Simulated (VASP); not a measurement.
## Mending a single-point calculation on BN

System: BN (P6₃mc, 4 atoms in the cell).
Method of run A: DFT, plane waves, PAW, settings varied from a PBE run (VASP 6.6.1).

The structure was built on a prototype by a generator. The geometry comes from this level: r2SCAN (a point of a series of strains). 

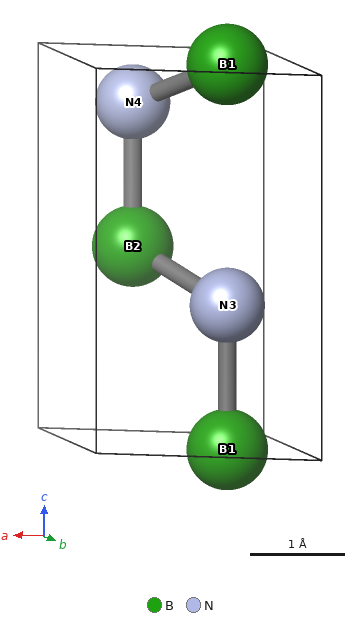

The input geometry (ball-and-stick view of the cell of the calculation, seen at an oblique angle; atoms are numbered from 1 in the order of the input). Near neighbours in the crystal (not all of them lie inside the picture): B has 4 N at 1.55 to 1.56 Å; N has 4 B at 1.55 to 1.56 Å.

### INCAR, run A
```
ENCUT = 520.000000
SIGMA = 0.020000
EDIFF = 1.00e-07
GGA = PE
PREC = Accurate
IBRION = -1
ISIF = 2
ISMEAR = -1
NBANDS = 16
NSW = 0
LASPH = .TRUE.
LCHARG = .FALSE.
LWAVE = .FALSE.
LREAL = .FALSE.
NELM = 74
ISPIN = 2
MAGMOM = 1.0 1.0 1.0
```

### KPOINTS, run A
```
KPOINTS created by Atomic Simulation Environment
0
Gamma
12 12 6
0 0 0
```

### POSCAR, run A
```
B  N
 1.0000000000000000
     2.5185104995703020    0.0000000000000000    0.0000000000000000
    -1.2592552497851510    2.1810940723257195    0.0000000000000000
     0.0000000000000000    0.0000000000000000    4.1657371880999996
 B   N
   2   2
Cartesian
  0.0000000000000000  1.4540627148838130  0.0013092728590888
  1.2592552497851510  0.7270313574419065  2.0841778669090889
  0.0000000000000000  1.4540627148838130  1.5608421726784112
  1.2592552497851510  0.7270313574419065  3.6437107667284110
```

Launched with:
```bash
mpirun -np 1 vasp_std
```

Hardware: 1 CPU thread, shared host.

### OSZICAR and lines of OUTCAR (run A)
```
[... from OUTCAR:]
                |
|     spin-polarized calculations (ISPIN=2), MAGMOM has to be a list of       |
|     NIONS values. NIONS=4 in your calculation.                              |
|                                                                             |
|       ---->  I REFUSE TO CONTINUE WITH THIS SICK JOB ... BYE!!! <----       |
|                                                                             |
 -----------------------------------------------------------------------------

1
```

What went wrong, and how is the input to be mended?

Some settings of this run were drawn to be unusual or wrong (NELM = 74; ISPIN = 2; MAGMOM = 1.0 1.0 1.0). The program refused the input: “ERROR: You have set 3 value(s) for MAGMOM; however for spin-polarized calculations (ISPIN=2), MAGMOM has to be a list of NIONS values. NIONS=4 in your calculation. ----> I REFUSE TO CONTINUE WITH THIS SICK JOB ... BYE!!! <----”

A run of the same system that converges differs from this input as follows (lines with − go, lines with + come):
```diff
+NELM = 120
-NELM = 74
-ISPIN = 2
-MAGMOM = 1.0 1.0 1.0
```

### OSZICAR and lines of OUTCAR (run B)
```
N       E                     dE             d eps       ncg     rms          rms(c)
DAV:   1     0.399551368621E+02    0.39955E+02   -0.83150E+03  2440   0.973E+02
DAV:   2    -0.345056198268E+02   -0.74461E+02   -0.69629E+02  3504   0.235E+02
DAV:   3    -0.368215040043E+02   -0.23159E+01   -0.23099E+01  2824   0.374E+01
DAV:   4    -0.368268123981E+02   -0.53084E-02   -0.53081E-02  2928   0.204E+00
DAV:   5    -0.368268264102E+02   -0.14012E-04   -0.14012E-04  2728   0.960E-02    0.976E+00
DAV:   6    -0.349673703357E+02    0.18595E+01   -0.22615E+00  3088   0.137E+01    0.468E+00
DAV:   7    -0.348085767895E+02    0.15879E+00   -0.34946E-01  3152   0.476E+00    0.281E+00
DAV:   8    -0.347791107565E+02    0.29466E-01   -0.54361E-02  2784   0.193E+00    0.263E-01
DAV:   9    -0.347779516340E+02    0.11591E-02   -0.19388E-03  2824   0.527E-01    0.142E-01
DAV:  10    -0.347782176035E+02   -0.26597E-03   -0.45501E-04  2864   0.169E-01    0.253E-02
DAV:  11    -0.347782239900E+02   -0.63865E-05   -0.32558E-05  3032   0.553E-02    0.152E-02
DAV:  12    -0.347782248182E+02   -0.82821E-06   -0.55864E-06  2904   0.237E-02    0.207E-03
DAV:  13    -0.347782249031E+02   -0.84857E-07   -0.15628E-07  2128   0.392E-03
   1 F= -.34778225E+02 E0= -.34778225E+02  d E =-.902463E-13
       N       E                     dE             ncg
DAV:   1     0.191102732236E+04   -0.29395E+04      256
DAV:   2     0.129038904209E+04   -0.62064E+03      392
DAV:   3     0.126993612177E+04   -0.20453E+02      296
DAV:   4     0.126988815008E+04   -0.47972E-01      304
DAV:   5     0.126988802376E+04   -0.12632E-03      296
DAV:   6     0.126988802311E+04   -0.64764E-06      296
DAV:   7     0.126988802311E+04   -0.40880E-08      232
[... from OUTCAR:]
   NELECT =      16.0000    total number of electrons
 E-fermi :   8.4500
  free  energy   TOTEN  =       -34.7782249031 eV
  energy  without entropy=      -34.7782249031  energy(sigma->0) =      -34.77822490
```

### The two runs side by side

| quantity | run A | run B |
| --- | --- | --- |
| outcome | refused | converged |
| free energy per atom (eV) | – | −8.6946 |
| gap on the mesh (eV) | – | 5.13 |
| pressure (GPa) | – | 17.41 |
| volume per atom (Å³) | – | 5.72 |
| largest force (eV/Å) | – | 0.009 |
| SCF iterations | – | 13 |
| irreducible k-points | – | 76 |

Notes on run B: The cell is under a pressure of 17.4 GPa at this level, so it is not at its volume of zero pressure.
